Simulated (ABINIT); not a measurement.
## Geometry relaxation of VAs (part 1 of 3)

VAs (2 atoms in the cell), computed with Kohn-Sham DFT of a periodic cell, LDA, DFT+U, JTH PAW LDA v2.0 sp, spin-polarised (ABINIT 10.8.3).

The structure was built on a prototype by a generator; it need not be a known phase.

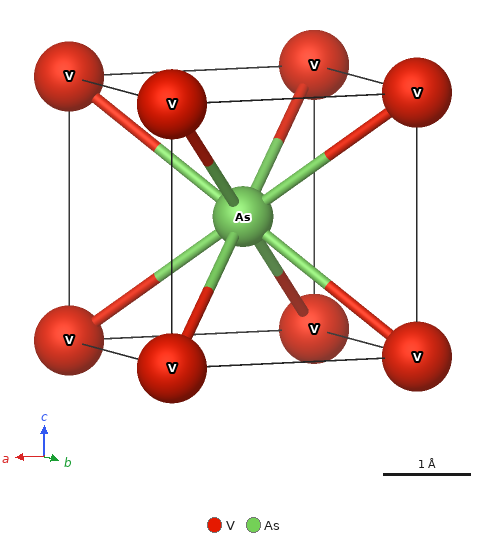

Fig. 1: The input geometry (ball-and-stick view of the cell of the calculation, seen at an oblique angle). An atom can appear more than once, as a periodic image. Near neighbours in the periodic cell (some may lie outside the picture): V has 8 As at 2.66 Å; As has 8 V at 2.66 Å.

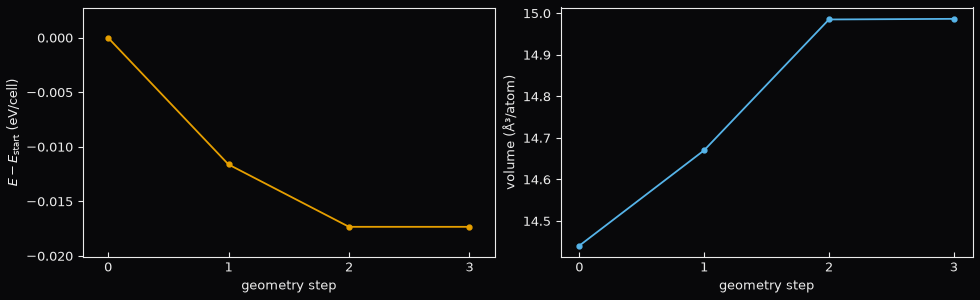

Fig. 2: Progress of the relaxation, step by step (steps are counted from 0).

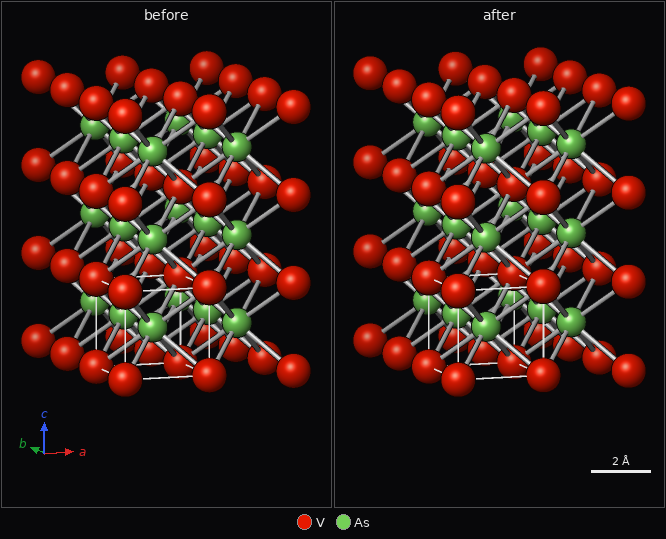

Fig. 3: Before (left) and after (right) the relaxation, at one scale (ball-and-stick view of the cell of the calculation, repeated 2 × 3 × 3, seen slightly off an axis). No atom moves by more than 0.005 Å relative to the cell. Cell: a = b = c 3.068 → 3.106 Å (+1.2 %). Volume +3.8 %. Distances before and after: V1–As2 2.657 → 2.690 Å. The space group stays Pm-3m (No. 221). After 3 geometry steps the energy has fallen by 17.3 meV per cell of the calculation. All forces vanish by symmetry, so only the cell relaxes. (Atoms are counted from 1 in the order of the input.)

The input and output of the run follow.

Input file
```
# Pseudopotentials
pp_dirpath "./"
pseudos "V.LDA_PW-JTH.xml, As.LDA_PW-JTH_sp.xml"

# Structure
acell 3*1.0 Angstrom
rprim
     3.0681100000     0.0000000000     0.0000000000
     0.0000000000     3.0681100000     0.0000000000
     0.0000000000     0.0000000000     3.0681100000
ntypat 2
znucl 23 33
natom 2
typat 1 2
chkprim 0
chksymtnons 0
tolsym 1.0e-6
xred
            0.0            0.0            0.0
            1/2            1/2            1/2

# Plane-wave basis
ecut 15.0
pawecutdg 30.0
ecutsm 0.5

# k points
kptopt 1
ngkpt 7 7 7
nshiftk 1
shiftk 0.0 0.0 0.0

# Exchange and correlation
ixc 7

# Bands and occupations
nband 14
occopt 3
tsmear 0.05 eV

# Spin
nsppol 2
spinat
     0.0000000000     0.0000000000     2.0000000000
     0.0000000000     0.0000000000     0.0000000000

# DFT+U
usepawu 4
lpawu 2 -1
upawu 4.5 0.0 eV
jpawu 0.9 0.0 eV

# SCF cycle
nstep 80
tolvrs 1.0e-10

# Output
iomode 3
prteig 0
prtebands 0
prtwf 0
prtden 0

# Relaxation
ionmov 2
optcell 2
ntime 50
tolmxf 2.0e-5
dilatmx 1.08
```

Launched with:
```bash
abinit run.abi > log 2>&1
```

Log
```
.Version 10.8.3 of ABINIT
 Symmetries : space group Pm -3 m (#221); Bravais cP (primitive cubic)
================================================================================
 Values of the parameters that define the memory need of the present run
     intxc =       0    ionmov =       2      iscf =      17    lmnmax =      18
     lnmax =       6     mgfft =      24  mpssoang =       3    mqgrid =    3001
     natom =       2  nloc_mem =       2    nspden =       2   nspinor =       1
    nsppol =       2      nsym =      48    n1xccc =       1    ntypat =       2
    occopt =       3   xclevel =       1
       mpw =         696          nfft =       13824          nkpt =          20
 PAW method is used; the additional fine FFT grid is defined by:
   mgfftf=        32    nfftf =     32768
================================================================================
================================================================================

--------------------------------------------------------------------------------
------------- Echo of variables that govern the present computation ------------
--------------------------------------------------------------------------------
 -outvars: echo values of preprocessed input variables --------
            acell      1.8897261259E+00  1.8897261259E+00  1.8897261259E+00 Bohr
              amu      5.09415000E+01  7.49215900E+01
          chkprim           0
      chksymtnons           0
          dilatmx      1.08000000E+00
             ecut      1.50000000E+01 Hartree
           ecutsm      5.00000000E-01 Hartree
           ionmov           2
              ixc           7
            jpawu      3.30743900E-02  0.00000000E+00 Hartree
         kptrlatt        7    0    0      0    7    0      0    0    7
          kptrlen      4.05852134E+01
            lpawu           2      -1
            natom           2
            nband          14
            ngfft          24      24      24
          ngfftdg          32      32      32
             nkpt          20
           nspden           2
           nsppol           2
            nstep          80
             nsym          48
            ntime          50
           ntypat           2
           occopt           3
          optcell           2
        pawecutdg      3.00000000E+01 Hartree
           prtden           0
        prtebands           0
           prteig           0
            prtwf           0
            rprim      3.0681100000E+00  0.0000000000E+00  0.0000000000E+00
                       0.0000000000E+00  3.0681100000E+00  0.0000000000E+00
                       0.0000000000E+00  0.0000000000E+00  3.0681100000E+00
          spgroup         221
           spinat      0.0000000000E+00  0.0000000000E+00  2.0000000000E+00
                       0.0000000000E+00  0.0000000000E+00  0.0000000000E+00
           tolmxf      2.00000000E-05
           tolsym      1.00000000E-06
           tolvrs      1.00000000E-10
           tsmear      1.83746611E-03 Hartree
            typat      1  2
            upawu      1.65371950E-01  0.00000000E+00 Hartree
          usepawu           4
           useylm           1
           xangst      0.0000000000E+00  0.0000000000E+00  0.0000000000E+00
                       1.5340550000E+00  1.5340550000E+00  1.5340550000E+00
            xcart      0.0000000000E+00  0.0000000000E+00  0.0000000000E+00
                       2.8989438121E+00  2.8989438121E+00  2.8989438121E+00
             xred      0.0000000000E+00  0.0000000000E+00  0.0000000000E+00
                       5.0000000000E-01  5.0000000000E-01  5.0000000000E-01
            znucl       23.00000   33.00000

================================================================================

 chkinp: Checking input parameters for consistency.

================================================================================
== DATASET  1 ==================================================================

--- !DatasetInfo
iteration_state: {dtset: 1, }
dimensions: {natom: 2, nkpt: 20, mband: 14, nsppol: 2, nspinor: 1, nspden: 2, mpw: 696, }
cutoff_energies: {ecut:  15.0, pawecutdg:  30.0, }
electrons: {nelect:   1.80000000E+01, charge:   0.00000000E+00, occopt:   3.00000000E+00, tsmear:   1.83746611E-03, }
meta: {optdriver: 0, ionmov: 2, optcell: 2, iscf: 17, paral_kgb: 0, }
...

 Exchange-correlation functional for the present dataset will be:
  LDA: Perdew-Wang 92 LSD fit to Ceperley-Alder data - ixc=7
  J.P.Perdew and Y.Wang, PRB 45, 13244 (1992)

 Real(R)+Recip(G) space primitive vectors, cartesian coordinates (Bohr,Bohr^-1):
 R(1)=  5.7978876  0.0000000  0.0000000  G(1)=  0.1724766  0.0000000  0.0000000
 R(2)=  0.0000000  5.7978876  0.0000000  G(2)=  0.0000000  0.1724766  0.0000000
 R(3)=  0.0000000  0.0000000  5.7978876  G(3)=  0.0000000  0.0000000  0.1724766
 Unit cell volume ucvol=  1.9489890E+02 bohr^3
 Angles (23,13,12)=  9.00000000E+01  9.00000000E+01  9.00000000E+01 degrees

 Coarse grid specifications (used for wave-functions):

 getcut: wavevector=  0.0000  0.0000  0.0000  ngfft=  24  24  24
         ecut(hartree)=     17.496   => boxcut(ratio)=   2.19840

 Fine grid specifications (used for densities):

 getcut: wavevector=  0.0000  0.0000  0.0000  ngfft=  32  32  32
         ecut(hartree)=     34.992   => boxcut(ratio)=   2.07267

--- Pseudopotential description ------------------------------------------------
- pspini: atom type   1  psp file is ./V.LDA_PW-JTH.xml
 Pseudopotential format is: paw10
 basis_size (lnmax)=  6 (lmn_size= 18), orbitals=   0   0   1   1   2   2
 Spheres core radius: rc_sph= 2.21062609
 Shapefunction is BESSEL type: shapef(r,l)=aa(1,l)*jl(q(1,l)*r)+aa(2,l)*jl(q(2,l)*r)
 Radius for shape functions =  2.01138968
 Compensation charge density is not taken into account in XC energy/potential

- pspini: atom type   2  psp file is ./As.LDA_PW-JTH_sp.xml
 Pseudopotential format is: paw10
 basis_size (lnmax)=  4 (lmn_size=  8), orbitals=   0   0   1   1
 Spheres core radius: rc_sph= 2.10391912
 Shapefunction is BESSEL type: shapef(r,l)=aa(1,l)*jl(q(1,l)*r)+aa(2,l)*jl(q(2,l)*r)
 Radius for shape functions =  1.80731519
 Compensation charge density is not taken into account in XC energy/potential

   1.04118886E+03                                ecore*ucvol(ha*bohr**3)
--------------------------------------------------------------------------------

 ******************************************
 DFT+U Method used: FLL with no spin polarization in the xc functional
 ******************************************

================================================================================

=== [ionmov= 2] Broyden-Fletcher-Goldfarb-Shanno method (forces)
================================================================================

--- Iteration: ( 1/50) Internal Cycle: (1/1)
--------------------------------------------------------------------------------

---SELF-CONSISTENT-FIELD CONVERGENCE--------------------------------------------

--- !BeginCycle
iteration_state: {dtset: 1, itime: 1, icycle: 1, }
solver: {iscf: 17, nstep: 80, nline: 4, wfoptalg: 10, }
tolerances: {tolvrs: 1.00E-10, }
...

     iter   Etot(hartree)      deltaE(h)  residm     nres2   difmagsph maxmagsph
 ETOT  1  -78.369887459472    -7.837E+01 5.491E-01 1.124E+00 1.753E+00 1.753E+00
 ETOT  2  -78.556220721216    -1.863E-01 2.858E-02 9.777E-01 6.715E-02 1.686E+00
 ETOT  3  -78.561981641072    -5.761E-03 3.451E-03 1.301E+00 2.140E-01 1.900E+00
 ETOT  4  -78.561085793901     8.958E-04 4.664E-04 7.034E-02 4.652E-02 1.853E+00
 ETOT  5  -78.561670608956    -5.848E-04 1.080E-03 1.016E-01 5.563E-02 1.909E+00
 ETOT  6  -78.561770887975    -1.003E-04 1.058E-04 4.155E-02 3.049E-02 1.939E+00
 ETOT  7  -78.561828329380    -5.744E-05 9.740E-05 9.508E-04 5.236E-02 1.992E+00
 ETOT  8  -78.561851282012    -2.295E-05 2.040E-05 9.439E-05 1.449E-02 1.977E+00
 ETOT  9  -78.561851223844     5.817E-08 2.304E-05 2.443E-05 1.024E-03 1.978E+00
 ETOT 10  -78.561851739818    -5.160E-07 5.515E-06 4.048E-06 1.780E-03 1.976E+00
 ETOT 11  -78.561851742537    -2.719E-09 6.182E-06 2.790E-07 3.265E-04 1.976E+00
 ETOT 12  -78.561851742393     1.448E-10 1.502E-06 2.224E-08 2.217E-05 1.976E+00
 ETOT 13  -78.561851742392     2.416E-13 1.871E-06 6.323E-09 1.460E-05 1.976E+00
 ETOT 14  -78.561851742415    -2.265E-11 3.991E-07 1.265E-10 2.357E-05 1.976E+00
 ETOT 15  -78.561851742417    -1.776E-12 4.804E-07 2.568E-12 2.541E-06 1.976E+00

 At SCF step   15       nres2   =  2.57E-12 < tolvrs=  1.00E-10 =>converged.

 Cartesian components of stress tensor (hartree/bohr^3)
  sigma(1 1)= -1.75796889E-04  sigma(3 2)=  0.00000000E+00
  sigma(2 2)= -1.75796889E-04  sigma(3 1)=  0.00000000E+00
  sigma(3 3)= -1.75796889E-04  sigma(2 1)=  0.00000000E+00

--- !ResultsGS
iteration_state: {dtset: 1, itime: 1, icycle: 1, }
comment   : Summary of ground state results
lattice_vectors:
- [  5.7978876,   0.0000000,   0.0000000, ]
- [  0.0000000,   5.7978876,   0.0000000, ]
- [  0.0000000,   0.0000000,   5.7978876, ]
lattice_lengths: [   5.79789,    5.79789,    5.79789, ]
lattice_angles: [ 90.000,  90.000,  90.000, ] # degrees, (23, 13, 12)
lattice_volume:   1.9489890E+02
convergence: {deltae: -1.776E-12, res2:  2.568E-12, residm:  4.804E-07, diffor: null, }
etotal    :  -7.85618517E+01
entropy   :   0.00000000E+00
fermie    :   2.39462711E-01
cartesian_stress_tensor: # hartree/bohr^3
- [ -1.75796889E-04,   0.00000000E+00,   0.00000000E+00, ]
- [  0.00000000E+00,  -1.75796889E-04,   0.00000000E+00, ]
- [  0.00000000E+00,   0.00000000E+00,  -1.75796889E-04, ]
pressure_GPa:   5.1721E+00
xred      :
- [  0.0000E+00,   0.0000E+00,   0.0000E+00,  V]
- [  5.0000E-01,   5.0000E-01,   5.0000E-01, As]
cartesian_forces: # hartree/bohr
- [ -0.00000000E+00,  -0.00000000E+00,  -0.00000000E+00, ]
- [ -0.00000000E+00,  -0.00000000E+00,  -0.00000000E+00, ]
force_length_stats: {min:   0.00000000E+00, max:   0.00000000E+00, mean:   0.00000000E+00, }
...

 Integrated electronic and magnetization densities in atomic spheres:
 ------------------------------------------------------------------------------------------------------------
 Radius=ratsph(iatom), smearing ratsm=  0.0000. Diff(up-dn)=approximate z local magnetic moment.
    Atom    Radius    up_density   dn_density  Total(up+dn)  Diff(up-dn)
    1  V   2.21063     6.581090     4.605143     11.186233     1.975947
    2 As   2.10392     1.358215     1.459384      2.817599    -0.101170
```
